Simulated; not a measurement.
```cif
data_structure
_symmetry_space_group_name_H-M 'P 1'
_symmetry_Int_Tables_number 1
_cell_length_a 4.2977
_cell_length_b 4.2977
_cell_length_c 22.9122
_cell_angle_alpha 90.000
_cell_angle_beta 90.000
_cell_angle_gamma 120.000
_cell_volume 366.49
loop_
_atom_site_label
_atom_site_type_symbol
_atom_site_fract_x
_atom_site_fract_y
_atom_site_fract_z
_atom_site_occupancy
Rb1 Rb 0.33333 0.66667 0.16667 1
Rb2 Rb 0.00000 0.00000 0.50000 1
Rb3 Rb 0.66667 0.33333 0.83333 1
La1 La 0.00000 0.00000 0.00000 1
La2 La 0.66667 0.33333 0.33333 1
La3 La 0.33333 0.66667 0.66667 1
S1 S 0.00000 0.00000 0.26793 1
S2 S 0.66667 0.33333 0.60126 1
S3 S 0.33333 0.66667 0.93460 1
S4 S 0.66667 0.33333 0.06540 1
S5 S 0.33333 0.66667 0.39874 1
S6 S 0.00000 0.00000 0.73207 1
```

Space group R-3m; started from the NaFeO2 prototype.

Theory: DFT PBEsol, spin-orbit coupling, plane waves, PAW.

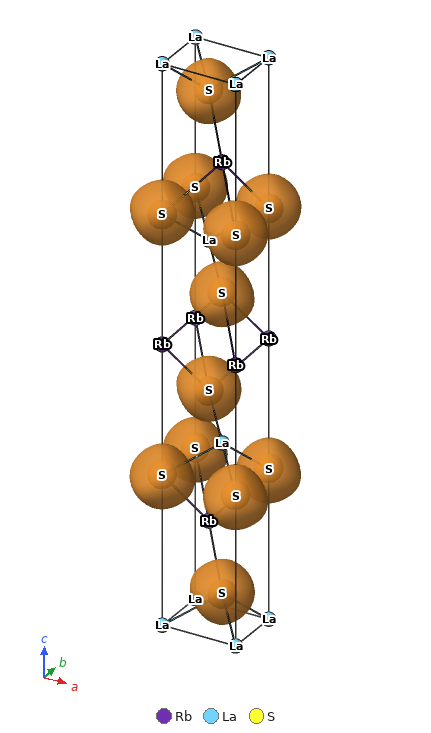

RbLaS2. Isosurface of the electron localisation function at 0.75 (orange), seen slightly off an axis. Core shells and regions of very low density are left out. Sticks mark near contacts.

In a PAW calculation such maps are meaningful between the atoms, not at the nuclei.

Q: What do the ELF domains correspond to?

A: The surface consists of six regions wrapped around S (the valence shell of each), counted in one cell of 12 atoms. Any copies at cell faces, edges or corners count once. Profiles from the grid: La–S (2.90 Å): the ELF peaks at about 0.85 in the valence shell of S, 0.8 Å from its nucleus, and drops to about 0.20 between the two atoms (a largely ionic contact). Rb–S (3.40 Å): the ELF peaks at about 0.85 in the valence shell of S, 0.9 Å from its nucleus, and drops to about 0.05 between the two atoms (a closed-shell, largely ionic contact).

Q: Does the calculation make it a metal, or give it a gap?

A: It is gapped, with a Kohn–Sham gap of 2.5 eV on the k-point mesh, an upper bound to the gap of this method.

The PBEsol single point with spin-orbit coupling behind this (4 atoms in its input) needed 68 s (wall time) on 8 threads of Arm Neoverse V1, with a peak memory of 1.7 GiB. Launch command: `dft run input.yaml --threads 8 --pin off --max-ram 15360MiB --backend cpu --events-out ev --progress --plain --runs-dir out`. The host was shared with other jobs. The program was a development build.
